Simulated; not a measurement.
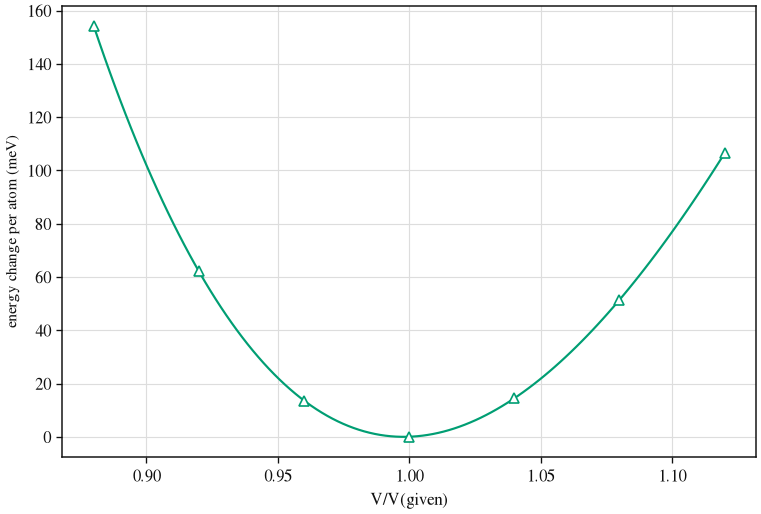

Plotted: energy change per atom against V/V(given) for Mn, space group P6_3/mmc (No. 194).

Starting cell:
```cif
data_structure
_symmetry_space_group_name_H-M 'P 1'
_symmetry_Int_Tables_number 1
_cell_length_a 2.5165
_cell_length_b 2.5165
_cell_length_c 4.0526
_cell_angle_alpha 90.000
_cell_angle_beta 90.000
_cell_angle_gamma 120.000
_cell_volume 22.23
loop_
_atom_site_label
_atom_site_type_symbol
_atom_site_fract_x
_atom_site_fract_y
_atom_site_fract_z
_atom_site_occupancy
Mn1 Mn 0.33333 0.66667 0.25000 1
Mn2 Mn 0.66667 0.33333 0.75000 1
```

Computed with an electronic-structure code: plane-wave DFT, scalar-relativistic PAW made under PBE with cores redone for the functional, no dispersion; the given relaxed cell is scaled uniformly, energy at zero smearing counts from the unscaled cell, pressure at the given Fermi-Dirac smearing is positive in compression. Level: BLYP, no spin polarisation.

```csv
setting,value
wave cutoff,420 eV
smearing width,0.1 eV
k mesh,16×16×9
```

V(given) is 11.11 Å³/atom.

From this curve and the settings, what does the calculation give for the pressure at the same points?

The pressure falls from 42.64 GPa at V/V(given) 0.88 to −22.04 GPa at 1.12, and changes sign near 1.00.

```tsv
V/V(given)	pressure (GPa)
0.88	42.64
0.92	25.21
0.96	11.22
1.00	-0.02
1.04	-9.04
1.08	-16.26
1.12	-22.04
```

Limits of the calculation: held non-magnetic: a magnetic state may lie lower.

Cost: 7 timed runs behind this (BLYP equation of state; inputs of 2 atoms) needed 1.9 to 3.2 s of wall time each (median 2.3 s), on 2 threads of Intel Xeon Platinum 8488C (Sapphire Rapids). Launch command: `dft run input.yaml --threads 2 --pin off --max-ram 5120MiB --backend cpu --events-out ev --progress --plain --runs-dir out`. The hosts were shared, so the times are rough. The program was a development build.
